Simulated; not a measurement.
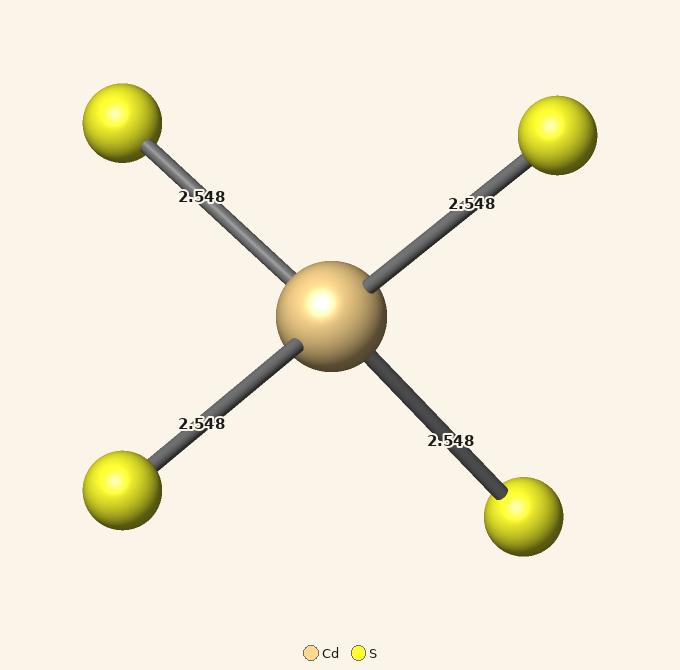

The surroundings of site Cd1 (at 0.500, 0.500, 0.500) in ZnCdS2 (P-4m2, No. 115), with bond lengths in Å.

Origin of the cell: coordinates from a relaxation with the program, DFT, PBE, plane waves, PAW; the starting structure was generated, so it need not be a known form of this composition.

```xyz
4
Lattice="3.9972 0.0000 0.0000 0.0000 3.9972 0.0000 0.0000 0.0000 5.7422" Properties=species:S:1:pos:R:3 pbc="T T T"
Zn    0.0000    0.0000    0.0000
S     0.0000    1.9986    1.2910
Cd    1.9986    1.9986    2.8711
S     1.9986    0.0000    4.4512
```

Bond valence s = exp((R0 − d)/b), R0 fitted to published crystal structures with b = 0.37 Å; R0 in Å: Cd2+–S 2.282.

Calculate the bond-valence sum of Cd1 from the bonds drawn.

4 × 0.487 = 1.95 v.u., against a formal valence of 2: a close match.

Further R0 (Å): Zn2+–S 2.088.

And over the whole structure?

| site | x, y, z | formal valence | bond-valence sum | difference |
| --- | --- | --- | --- | --- |
| Zn1 | 0.000, 0.000, 0.000 | +2 | 1.83 | -0.17 |
| S1 | 0.000, 0.500, 0.225 | −2 | 1.90 | -0.10 |
| Cd1 | 0.500, 0.500, 0.500 | +2 | 1.97 | -0.03 |

These sums include all anions within 5 Å. The global instability index (root mean square of the differences over all atoms) is 0.11 v.u.: moderate strain, common in real structures. Cells relaxed with PBE tend to have slightly long bonds, which lowers the sums.

The PBE relaxation behind this (4 atoms in its input) took 24 s (wall time) on 2 threads (processor not recorded). The command was `dft run input.yaml --threads 2 --pin off --max-ram 2211MiB --backend cpu --events-out ev --progress --plain --runs-dir out`. The program was a development build.
